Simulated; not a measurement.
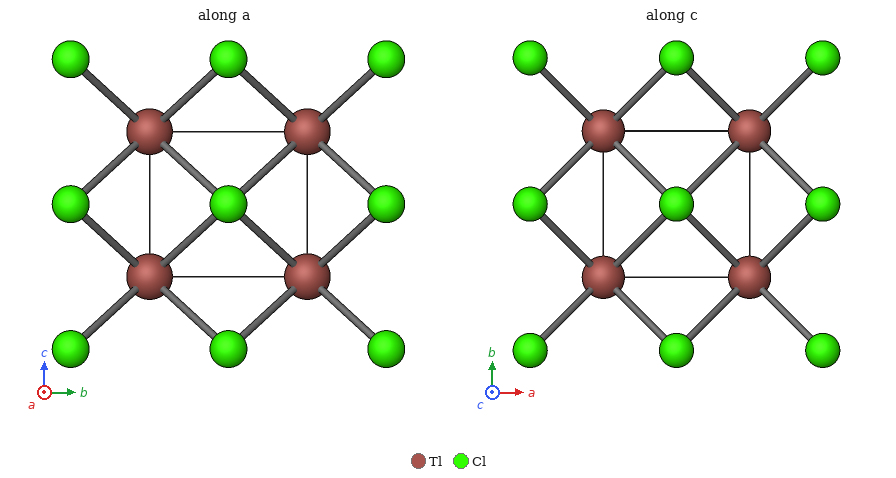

The structure above is drawn in ball-and-stick style and viewed along the a axis and along the c axis. The conventional unit cell is drawn as a box. A few atoms beyond the faces are included.

TlCl, space group P4/mmm (No. 123), a = 4.04 Å, b = 4.04 Å, c = 3.71 Å, α = 90.00°, β = 90.00°, γ = 90.00°.

All computed values are from DFT, PBE, plane waves, PAW. Settings: E_cut = 420 eV, a 6×6×6 mesh of k-points, Fermi-Dirac smearing of 0.02 eV, no spin polarisation.

Is the electronic structure metallic or gapped?

Answer. A semiconductor at this level, with a gap of 1.89 eV, indirect; the smallest direct gap is 2.00 eV.

State the hydrostatic pressure.

Answer. The computed pressure is -0.5 GPa (stretched: it would shrink). The stress isn't hydrostatic: its largest component is 1.3 GPa in size.

It goes back to a structure type filled with these elements by a generator (whether the compound takes this form wasn't checked). The cell was then strained or its atoms displaced on purpose. It went into a calculation with the program.

The PBE single point behind this (2 atoms in its input) took 1.1 s of wall time on 4 threads of Arm Neoverse V1. Launch command: `dft run input.yaml --threads 4 --pin off --max-ram 3686MiB --backend cpu --events-out ev --progress --plain --runs-dir out`. The host was shared with other jobs. The program was a development build.
